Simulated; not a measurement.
System: Sb, space group P6_3/mmc (No. 194).

The given structure:
```
CELL_PARAMETERS angstrom
3.46853 0.00000 0.00000
-1.73426 3.00383 0.00000
0.00000 0.00000 5.81119
ATOMIC_POSITIONS crystal
Sb 0.33333 0.66667 0.25000
Sb 0.66667 0.33333 0.75000
```

Method: plane-wave DFT, scalar-relativistic PAW made under PBE with cores redone for the functional, no dispersion; the given relaxed cell is scaled uniformly, energy at zero smearing counts from the unscaled cell, pressure at the given Fermi-Dirac smearing is positive in compression. Level: BLYP, no spin polarisation.

```csv
setting,value
wave cutoff,420 eV
smearing width,0.1 eV
k mesh,12×12×6
```

V(given) is 30.27 Å³/atom.

Describe the result: the energy change per atom against V/V(given). The V/V(given) takes the values 0.88, 0.92, 0.96, 1.00, 1.04, 1.08, 1.12.

A third-order Birch–Murnaghan fit gives V0 = 30.16 Å³/atom, B0 = 45.7 GPa and B′ = 4.9. The energy change per atom is 74.68 meV at V/V(given) 0.88 and 52.66 meV at 1.12; the lowest computed point is at V/V(given) 1.00 (0.00 meV), and no other minimum shows.

| V/V(given) | energy change per atom (meV) |
| --- | --- |
| 0.88 | 74.68 |
| 0.92 | 29.43 |
| 0.96 | 6.06 |
| 1.00 | 0.00 |
| 1.04 | 7.56 |
| 1.08 | 25.84 |
| 1.12 | 52.66 |

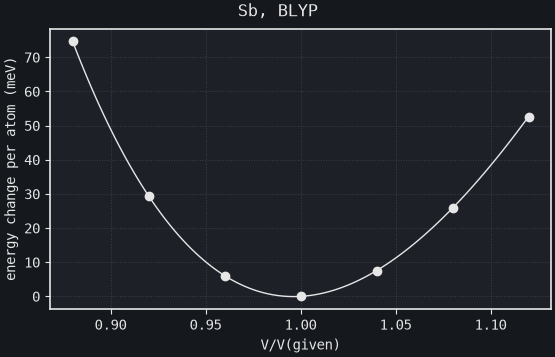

Cost: 7 timed runs behind this (BLYP equation of state; inputs of 2 atoms) took 2.1 to 2.8 s of wall time each (median 2.3 s), on 2 threads of Arm Neoverse V1. The hosts were shared with other jobs. The program was a development build.
